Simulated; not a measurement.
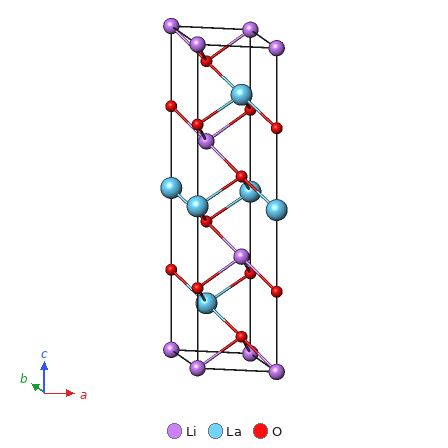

System: LiLaO₂, space group R-3m (No. 166) (cell built by us, not taken from a database). The picture shows the conventional cell.

Input of the run:
```
crystal:
  lattice:
    - [1.8046844084, 1.041935029, 4.9828424833]
    - [-1.8046844084, 1.041935029, 4.9828424833]
    - [0.0, -2.083870058, 4.9828424833]
  atoms:
    - { symbol: Li, position: [1.0, 0.0, 0.0] }
    - { symbol: La, position: [0.5, 0.5, 0.5] }
    - { symbol: O, position: [0.247445028, 0.247445028, 0.247445028] }
    - { symbol: O, position: [0.752554972, 0.752554972, 0.752554972] }
kpoints:
  mp_grid: { grid: [8, 8, 8] }
hamiltonian:
  xc: pbesol
scf:
  occupations: { method: fixed }
phonons:
  method: dfpt
  dielectric: true
  qpoints: [[0, 0, 0]]
  rigid_motions: translations
```

Command:
```bash
dft run input.yaml --threads 2 --pin off --max-ram 2211MiB --backend cpu --events-out ev --progress --plain --runs-dir out
```

Calculation: perturbation theory at the zone centre of a relaxed insulator, optical modes (intensities summed over a level), dielectric tensors and Born charges, a negative frequency is imaginary, spin-unpolarised plane waves. Level: PBEsol.

- periodic directions: 3
- potentials: PAW
- wave cutoff: 420 eV
- k mesh: 8×8×8

Predict the infrared spectrum of the zone-centre phonons.

Two modes are imaginary, the softest at 118.2i cm⁻¹, so the structure is dynamically unstable. The strongest infrared line is at 233.3 cm⁻¹, followed by 196.9 (51 % of it).

| frequency (cm⁻¹) | degeneracy | infrared ((debye/Å)²/amu) |
| --- | --- | --- |
| −118.2 | 2 | 22.7 |
| 196.9 | 1 | 19.1 |
| 233.3 | 2 | 37.3 |
| 298.5 | 2 | 0 |
| 394.5 | 1 | 0.557 |
| 424.0 | 1 | 0 |

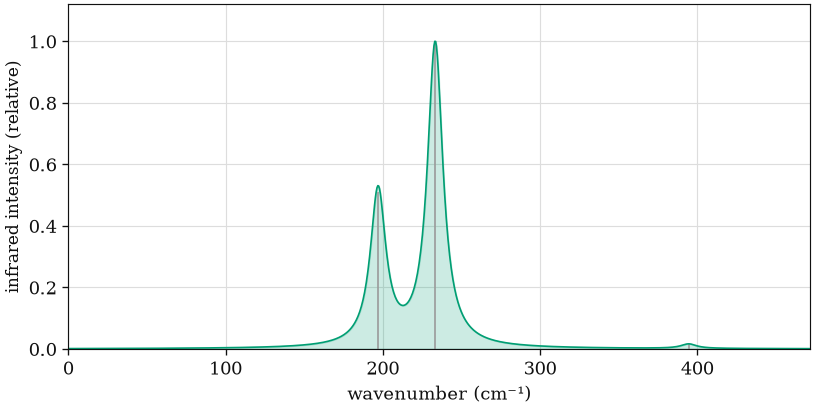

Lines are broadened by Lorentzians of 12 cm⁻¹ full width; the spectrum is scaled to its strongest line. These are zero-field (TO) frequencies; inactive modes don't show. Modes with imaginary frequency are left out of the spectrum.

Run time: the PBEsol phonon run behind this took 2.3 min of wall time on 2 threads of Arm Neoverse V1, with a peak memory of 0.96 GiB. The host was shared, so the time is rough. The program was a development build.
